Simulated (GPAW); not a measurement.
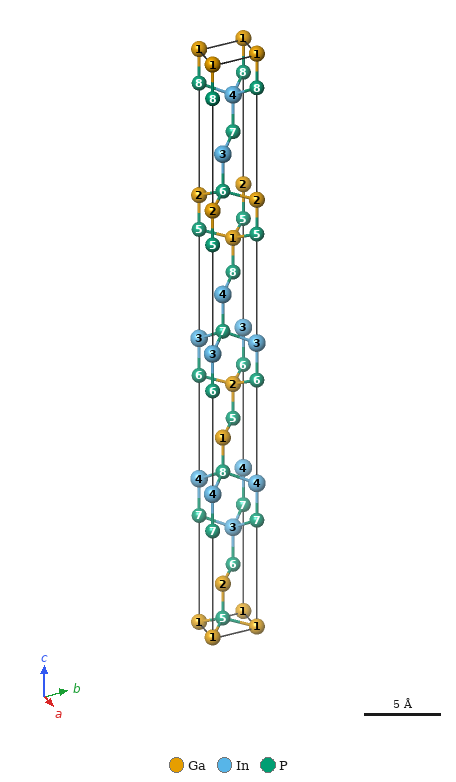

The structure (ball-and-stick view of the cell 3 times as large as that of the calculation, set on its symmetry axes, seen slightly off an axis; atoms are numbered from 1 in the order of the input). An atom can appear more than once, as a periodic image.

# InGaP2: single-point calculation

The run: single-point calculation of InGaP2 (R3m, 8 atoms in the cell). Method and program: GLLB-SC model potential, plane waves, PAW (GPAW 26.7.0).

The structure was built on a prototype by a generator; it need not be a known phase. The run did not end well. The geometry comes from this level: r2SCAN. Figures and captions count atoms from 1; the log counts them from 0 in places.

Input
```python
import json
from ase import Atoms
from gpaw import GPAW, PW, FermiDirac

atoms = Atoms(['Ga', 'Ga', 'In', 'In', 'P', 'P', 'P', 'P'],
              cell=[[2.0071776, 1.15884453, 13.17348921], [-2.0071776, 1.15884453, 13.17348921], [0.0, -2.31768906, 13.17348921]],
              scaled_positions=[[0.997642041, -0.002357959, -0.002357959], [0.252655193, 0.252655193, 0.252655193], [0.50278629, 0.50278629, 0.50278629], [0.747774099, 0.747774099, 0.747774099], [0.312502059, 0.312502059, 0.312502059], [0.567436906, 0.567436906, 0.567436906], [0.81200956, 0.81200956, 0.81200956], [0.057193852, 0.057193852, 0.057193852]],
              pbc=True)
calc = GPAW(mode=PW(400), xc='GLLBSC', kpts={'size': (6, 6, 6), 'gamma': True},
            occupations=FermiDirac(0.02), maxiter=100, legacy_gpaw=True, txt='gpaw.txt')
atoms.calc = calc
res = {'energy': atoms.get_potential_energy(force_consistent=True)}
res['electrons'] = calc.get_number_of_electrons()
res['k'] = calc.get_ibz_k_points().tolist()
res['levels'] = [calc.get_eigenvalues(kpt=i).tolist() for i in range(len(res['k']))]
points = [[0.0, 0.0, 0.0], [-0.5, -0.5, -0.5], [-0.5, -0.171826, -0.828174], [-0.171826, 0.171826, -0.5], [0.0, 0.0, -0.5], [0.0, 0.335913, -0.335913], [-0.335913, 0.0, -0.664087], [-0.5, 0.0, -0.5]]
bands = calc.fixed_density(kpts=points, symmetry='off', nbands=round(res['electrons']) // 2 + 6, convergence={'bands': -2}, txt='bands.txt')
res['points'] = [bands.get_eigenvalues(kpt=i).tolist() for i in range(len(points))]
homo, lumo = bands.get_homo_lumo()
potential = calc.hamiltonian.xc.response.calculate_discontinuity_potential(homo, lumo)
res['discontinuity'] = bands.hamiltonian.xc.response.calculate_discontinuity(potential)
json.dump(res, open('results.json', 'w'))
print('free energy (eV):', round(res['energy'], 5))
```

Launched with:
```bash
python run.py
```

Log
```
___ ___ ___ _ _ _
 |   |   |_  | | | |
 | | | | | . | | | |
 |__ |  _|___|_____|  26.7.0
 |___|_|

OpenMP: False

Versions:

Paths:

Git-hashes:

OMP_NUM_THREADS: 1

Input parameters:
  kpts: {gamma: True,
         size: (6, 6, 6)}
  maxiter: 100
  mode: {ecut: 400.0,
         name: pw}
  occupations: {fixmagmom: False,
                name: fermi-dirac,
                width: 0.02}
  xc: GLLBSC

System changes: positions, numbers, cell, pbc, initial_charges, initial_magmoms

Initialize ...

species:
  Ga:
    name:    Gallium
    id:
    Z:       31.0
    valence: 3
    core:    28
    charge:  0.0  # [|e|]
    compensation charges:
      type: gauss
      rc: 0.37  # [Å]
      lmax: 2
    cutoffs:
      filter: 2.06  # [Å]
      core: 4.02  # [Å]
    projectors
    | kind |    occ | energy [eV] | rcut [Å] |
    |------|--------|-------------|----------|
    |   4s |  2.000 |      -9.380 |    1.164 |
    |   4p |  1.000 |      -3.146 |    1.164 |
    |    s |        |      17.831 |    1.164 |
    |    p |        |      24.065 |    1.164 |
    |    d |        |       0.000 |    1.164 |

    Using partial waves for Ga as LCAO basis

  In:
    name:    Indium
    id:
    Z:       49.0
    valence: 13
    core:    36
    charge:  0.0  # [|e|]
    compensation charges:
      type: gauss
      rc: 0.36  # [Å]
      lmax: 2
    cutoffs:
      filter: 2.09  # [Å]
      core: 2.48  # [Å]
    projectors
    | kind |    occ | energy [eV] | rcut [Å] |
    |------|--------|-------------|----------|
    |   5s |  2.000 |      -8.515 |    1.185 |
    |   5p |  1.000 |      -2.998 |    1.244 |
    |   4d | 10.000 |     -19.723 |    1.148 |
    |    s |        |      18.697 |    1.185 |
    |    p |        |      24.213 |    1.244 |
    |    d |        |       7.489 |    1.148 |

    Using partial waves for In as LCAO basis

  P:
    name:    Phosphorus
    id:
    Z:       15.0
    valence: 5
    core:    10
    charge:  0.0  # [|e|]
    compensation charges:
      type: gauss
      rc: 0.30  # [Å]
      lmax: 2
    cutoffs:
      filter: 1.69  # [Å]
      core: 1.81  # [Å]
    projectors
    | kind |    occ | energy [eV] | rcut [Å] |
    |------|--------|-------------|----------|
    |   3s |  2.000 |     -16.108 |    0.953 |
    |   3p |  3.000 |      -7.835 |    0.953 |
    |    s |        |      11.103 |    0.953 |
    |    p |        |      19.376 |    0.953 |
    |    d |        |       0.000 |    0.953 |

    Using partial waves for P as LCAO basis

Reference energy: -462637.811725  # eV

Spin-paired calculation

Convergence criteria:
 Maximum [total energy] change in last 3 cyles: 0.0005 eV / valence electron
 Maximum integral of absolute [dens]ity change: 0.0001 electrons / valence electron
 Maximum integral of absolute [eigenst]ate change: 4e-08 eV^2 / valence electron
 Maximum number of scf [iter]ations: 100
 (Square brackets indicate name in SCF output, whereas a 'c' in
 the SCF output indicates the quantity has converged.)

Symmetries present (total): 2

  ( 1  0  0)  ( 0  1  0)
  ( 0  1  0)  ( 1  0  0)
  ( 0  0  1)  ( 0  0  1)

216 k-points: 6 x 6 x 6 Monkhorst-Pack grid + [1/12,1/12,1/12]
68 k-points in the irreducible part of the Brillouin zone
       k-points in crystal coordinates                weights
   0:     0.00000000    0.00000000    0.00000000          1/216
   1:     0.00000000    0.00000000    0.16666667          2/216
   2:     0.00000000    0.00000000    0.33333333          2/216
   3:     0.00000000    0.00000000    0.50000000          1/216
   4:     0.16666667   -0.16666667    0.00000000          2/216
   5:     0.16666667   -0.16666667    0.16666667          4/216
   6:     0.16666667   -0.16666667    0.33333333          4/216
   7:     0.16666667   -0.16666667    0.50000000          2/216
   8:     0.16666667    0.00000000   -0.33333333          4/216
   9:     0.16666667    0.00000000   -0.16666667          4/216
          ...
  67:     0.50000000    0.50000000    0.50000000          1/216

Wave functions: Plane wave expansion
  Cutoff energy: 400.000 eV
  Number of coefficients (min, max): 3310, 3391
  Pulay-stress correction: 0.000000 eV/Ang^3 (de/decut=0.000000)
  Using FFTW library
  ScaLapack parameters: grid=1x1, blocksize=None
  Wavefunction extrapolation:
    Improved wavefunction reuse through dual PAW basis

Occupation numbers: Fermi-Dirac:
  width: 0.0200  # eV

Eigensolver
   Davidson(niter=2)

Densities:
  Coarse grid: 63*63*63 grid
  Fine grid: 126*126*126 grid
  Total Charge: 0.000000

Density mixing:
  Method: separate
  Backend: msr1
  Linear mixing parameter: 0.05
  old densities: 10
  Width of damping distribution: 1.1
  Damping of long wavelength oscillations: 20

Hamiltonian:
  XC and Coulomb potentials evaluated on a 126*126*126 grid
  Using the GLLBSC Exchange-Correlation functional
  External potential:
    NoExternalPotential

XC parameters: GLLBSC functional being used consists of
  -----------------------------------------------------------------------
  | Weight | Module     | Description                                   |
  -----------------------------------------------------------------------
  |  1.000 | SCREENING  | GGA_X_PBE_SOL with 2 nearest neighbor stencil |
  |  1.000 | RESPONSE   | eps=0.0500 eV                                 |
  |  1.000 | XC         | GGA_C_PBE_SOL with 2 nearest neighbor stencil |
  -----------------------------------------------------------------------

Memory estimate:
  Process memory now: 209.52 MiB
  Calculator: 315.29 MiB
    Density: 93.09 MiB
      Arrays: 49.60 MiB
      Localized functions: 5.33 MiB
      Mixer: 38.15 MiB
    Hamiltonian: 32.58 MiB
      Arrays: 32.43 MiB
      XC: 0.00 MiB
      Poisson: 0.00 MiB
      vbar: 0.15 MiB
    Wavefunctions: 189.63 MiB
      Arrays psit_nG: 126.67 MiB
      Eigensolver: 2.32 MiB
      Projections: 4.26 MiB
      Projectors: 43.33 MiB
      PW-descriptor: 13.06 MiB

Total number of cores used: 1

Number of atoms: 8
Number of atomic orbitals: 42
Number of bands in calculation: 36
Number of valence electrons: 52
Bands to converge: occupied

... initialized

Initializing position-dependent things.

Density initialized from atomic densities
Creating initial wave functions:
  36 bands from LCAO basis set

       P

       In

       P

       In

             Ga

       P

       Ga

       P

Atomic positions and initial magnetic moments

Positions:
   0 Ga     2.007178    1.158845   13.080302    ( 0.0000,  0.0000,  0.0000)
   1 Ga     0.000000    0.000000    9.985051    ( 0.0000,  0.0000,  0.0000)
   2 In    -0.000000    0.000000   19.870349    ( 0.0000,  0.0000,  0.0000)
   3 In    -0.000000   -0.000000   29.552382    ( 0.0000,  0.0000,  0.0000)
   4 P      0.000000    0.000000   12.350228    ( 0.0000,  0.0000,  0.0000)
   5 P      0.000000    0.000000   22.425372    ( 0.0000,  0.0000,  0.0000)
   6 P      0.000000    0.000000   32.090998    ( 0.0000,  0.0000,  0.0000)
   7 P     -0.000000   -0.000000    2.260328    ( 0.0000,  0.0000,  0.0000)

Unit cell:
           periodic     x           y           z      points  spacing
  1. axis:    yes    2.007178    1.158845   13.173489    63     0.0550
  2. axis:    yes   -2.007178    1.158845   13.173489    63     0.0550
  3. axis:    yes    0.000000   -2.317689   13.173489    63     0.0550

  Lengths:  13.375818  13.375818  13.375818
  Angles:   17.260828  17.260828  17.260828

Effective grid spacing dv^(1/3) = 0.0903

iter:   1   -40.589712
```

Outcome

- outcome: stopped at the time limit
- space group (tolerance 0.01 Å): R3m (160)
- hardware: 1 thread of Arm Neoverse V1, 24 GiB of memory available, shared host
- wall time: 4 min
- peak memory: 0.87 GiB

The run was cut off by its time limit, so the output is incomplete.
